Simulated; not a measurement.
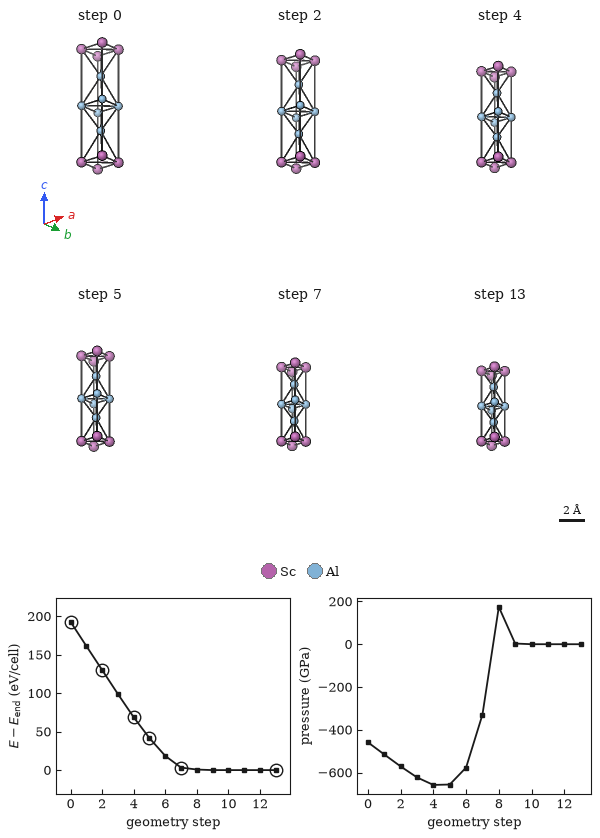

Frames of a relaxation of solid ScAl$_{3}$ (a generated structure, set up in P-6m2), marked on the history of the run. A ball-and-stick model of the cell of the calculation, seen from a free direction.

These are results of an electronic-structure code, DFT PBE, scalar-relativistic, plane waves, PAW; settings changed, not measurements.

The input:
```yaml
crystal:
  lattice:
    - [3.0112647783, 0.0, 0.0]
    - [-1.5056323891, 2.6078317955, 0.0]
    - [0.0, 0.0, 9.4220887973]
  atoms:
    - { symbol: Sc, position: [0.0, 0.0, 0.0] }
    - { symbol: Al, position: [0.0, 0.0, 0.5] }
    - { symbol: Al, position: [0.6666666667, 0.3333333333, 0.2588960098] }
    - { symbol: Al, position: [0.6666666667, 0.3333333333, 0.7411039902] }
basis:
  ecutwfc: 30
kpoints:
  mp_grid: { grid: [18, 18, 6] }
hamiltonian:
  xc: pbe
scf:
  occupations: { method: gaussian, width: 0.1 }
  max_iter: 80
output:
  forces: true
  eigenvalues: true
  stress: true
relax:
  adjacent_minimum: "off"
  f_tol: 0.01
  max_steps: 80
  cell: { stress_tol: 0.05 }
```

Run as
```bash
dft run input.yaml --threads 1 --pin off --max-ram 2560MiB --backend cpu --events-out ev --progress --plain --runs-dir out
```

Q: What happens along the run?

A: The relaxation's steps had converged, but the run as a whole did not end as converged. The input was poor on purpose: a cutoff far too low. The largest moves relative to the cell, 0.056 Å, are those of Al3 and Al4. Al3 goes along −c. Sc stays in place. Cell: a = b 3.011 → 1.892 Å (−37.2 %), c 9.422 → 5.857 Å (−37.8 %). Volume −75.4 %. Some distances before and after: Sc1–Sc1 5.216 → 3.278 Å, Sc1–Al3 4.247 → 2.628 Å, Sc1–Al3 (another image) 2.995 → 1.824 Å, Al2–Al2 3.011 → 1.892 Å. The space group stays P-6m2 (No. 187). Over 13 geometry steps the energy falls by 192.871 eV per cell of the calculation. The largest force component goes from 0.77 to under 0.0001 eV/Å. The pressure goes from −458.68 to 0.00 GPa. Cost: 36 s on 1 thread of Intel(R) Xeon(R) Platinum 8259CL CPU @ 2.50GHz (Skylake/Cascade Lake), on a shared host, peak memory 0.32 GiB. From step 0 to 2: volume −26.4 %, energy −62.666 eV per cell of the calculation. From step 2 to 4: volume −29.2 %, energy −61.443 eV per cell of the calculation. From step 4 to 5: volume −17.1 %, energy −27.184 eV per cell of the calculation. From step 5 to 7: Al atoms move most (0.02 Å), volume −34.3 %, energy −38.294 eV per cell of the calculation. From step 7 to 13: Al atoms move most (0.02 Å), volume −13.4 %, energy −3.285 eV per cell of the calculation.

```tsv
step	E − E(0), meV/atom	largest force component, eV/Å	pressure, GPa	volume, Å³/atom
0	0.00	0.7663	-458.68	18.498
1	-7875.34	0.8127	-515.63	15.905
2	-15666.49	0.9147	-571.41	13.607
3	-23485.40	1.1851	-622.82	11.511
4	-31027.14	1.8201	-658.01	9.630
5	-37823.02	2.5485	-656.08	7.985
6	-43595.12	3.2014	-576.76	6.513
7	-47396.45	2.9908	-329.28	5.244
8	-48035.76	7.5269	174.37	4.301
9	-48217.51	0.3054	3.25	4.536
10	-48217.67	0.0120	0.09	4.541
11	-48217.68	0.0041	0.03	4.541
12	-48217.68	0.0013	0.07	4.541
13	-48217.68	0.0000	0.00	4.541
```

Limits of the set-up: the cutoff lies below the recommended one.
